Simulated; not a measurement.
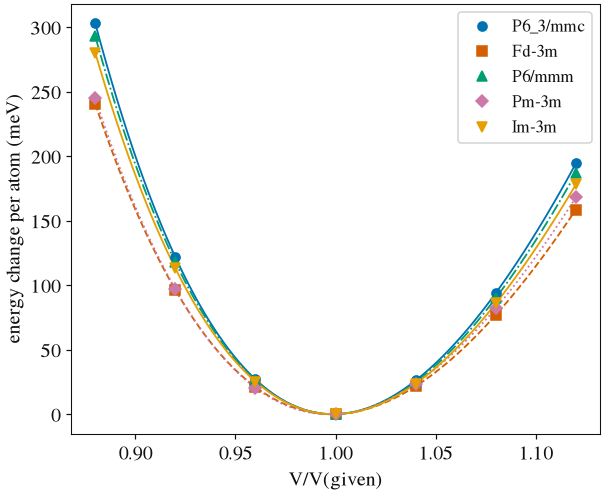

Plotted: energy change per atom against V/V(given), with one curve for each structure, for Ir. Each energy curve has its own zero, so the curves don't rank the structures.

How it was computed, with an electronic-structure code: plane-wave DFT, scalar-relativistic PAW made under PBE with cores redone for the functional, no dispersion; the given relaxed cell is scaled uniformly, energy at zero smearing counts from the unscaled cell, pressure at the given Fermi-Dirac smearing is positive in compression. Level: r2SCAN, no spin polarisation.

- wave cutoff: 500 eV
- smearing width: 0.1 eV

Settings that differ: P6_3/mmc: k mesh 15×15×8; Fd-3m: k mesh 11×11×11; P6/mmm: k mesh 10×10×13; Pm-3m: k mesh 14×14×14; Im-3m: k mesh 16×16×16; V(given) differs: P6_3/mmc 14.28 Å³/atom, Fd-3m 21.11 Å³/atom, P6/mmm 14.66 Å³/atom, Pm-3m 16.65 Å³/atom, Im-3m 14.73 Å³/atom.

Order the curves by fitted bulk modulus, smallest first.

Answer. Fd-3m 203, Pm-3m 268, Im-3m 333, P6/mmm 350, P6_3/mmc 373 GPa.

The computed values:

P6_3/mmc:
```
V/V(given)  energy change per atom (meV)
      0.88                           303
      0.92                           122
      0.96                            27
      1.00                             0
      1.04                            26
      1.08                            94
      1.12                           194
```

Fd-3m:
```
V/V(given)  energy change per atom (meV)
      0.88                           241
      0.92                            96
      0.96                            21
      1.00                             0
      1.04                            22
      1.08                            77
      1.12                           159
```

P6/mmm:
```
V/V(given)  energy change per atom (meV)
      0.88                           293
      0.92                           118
      0.96                            26
      1.00                             0
      1.04                            25
      1.08                            90
      1.12                           187
```

Pm-3m:
```
V/V(given)  energy change per atom (meV)
      0.88                           245
      0.92                            97
      0.96                            20
      1.00                             0
      1.04                            24
      1.08                            82
      1.12                           168
```

Im-3m:
```
V/V(given)  energy change per atom (meV)
      0.88                           280
      0.92                           113
      0.96                            25
      1.00                             0
      1.04                            24
      1.08                            86
      1.12                           178
```

Cost: 35 timed runs behind this (r2SCAN equation of state) needed 5.1 to 25 s of wall time each (median 8.8 s), on one thread of Intel Xeon Platinum 8259CL (Skylake/Cascade Lake). Launch command: `dft run input.yaml --threads 1 --pin off --max-ram 3584MiB --backend cpu --events-out ev --progress --plain --runs-dir out`. The hosts were shared, and the program was a development build.
